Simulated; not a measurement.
System: Zn2SeS (ordered alloy on zincblende lattice), space group P-4m2 (No. 115), 4 atoms in the cell, relaxed with r2SCAN; a = 3.909 Å, c = 5.523 Å (tetragonal axes). Starting point: PBE, built-in PAW set, no spin polarisation, no spin-orbit coupling, 4×4×4 k mesh, 420 eV cutoff, fixed occupations. Many-body step: G0W0 with empty bands 251, screening cutoff 120 eV and frequency treatment contour deformation.

In PBE the smallest gap over these k points is 1.61 eV, with direct gaps of 1.61 eV at Γ, 3.29 eV at R and 4.95 eV at M.

### What does G0W0 give?

Over the k points that were corrected, the smallest gap goes from 1.61 eV in PBE (direct at Γ) to 2.73 eV in G0W0 (direct at Γ), a change of +1.12 eV (+70 %). Counted from the valence top, the lowest empty level moves by +1.12 eV at Γ, +1.14 eV at R and +0.85 eV at M; over the 7 points that were corrected the shifts run from +0.85 to +1.22 eV: a spread of 0.37 eV on a mean of 1.11 eV, so one scissor shift describes this level only roughly. The top filled level also moves against the valence top, by −0.12 eV at M. The quasiparticle weight (renormalisation factor) lies between 0.76 and 0.80 for the top filled and first empty levels.

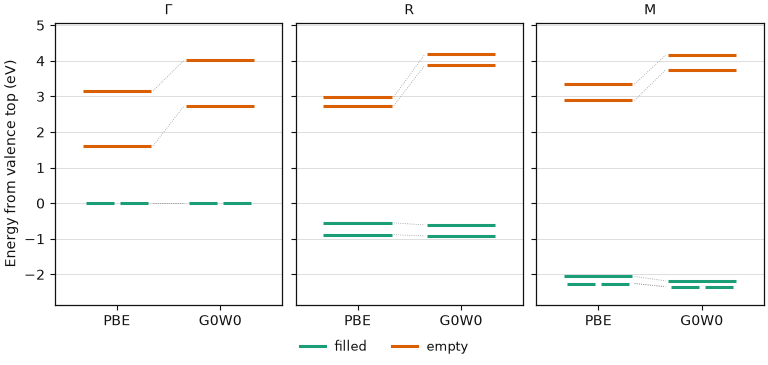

Levels at Γ, R and M in PBE and in G0W0, each set counted from its own valence top. Degenerate partners of corrected states are drawn at the same energy.

| k point | PBE direct gap (eV) | G0W0 direct gap (eV) |
| --- | --- | --- |
| Γ | 1.61 | 2.73 |
| R | 3.29 | 4.49 |
| M | 4.95 | 5.93 |

The filled d shell of Zn makes such GW gaps lie low. Spin-orbit coupling is left out, which matters for Se. The k mesh is thin for GW. The cell was built by a generator and needn't be a form met in nature. Bands, cutoffs and mesh are finite, so these values aren't at the basis limit.

Timing: the run behind this (4 atoms in its input) took 4.2 min of wall time on 2 threads of Arm Neoverse V1. Command: `dft run input.yaml --threads 2 --pin off --max-ram 2211MiB --backend cpu --events-out ev --progress --plain --runs-dir out`. The host was shared with other jobs. The program was a development build.
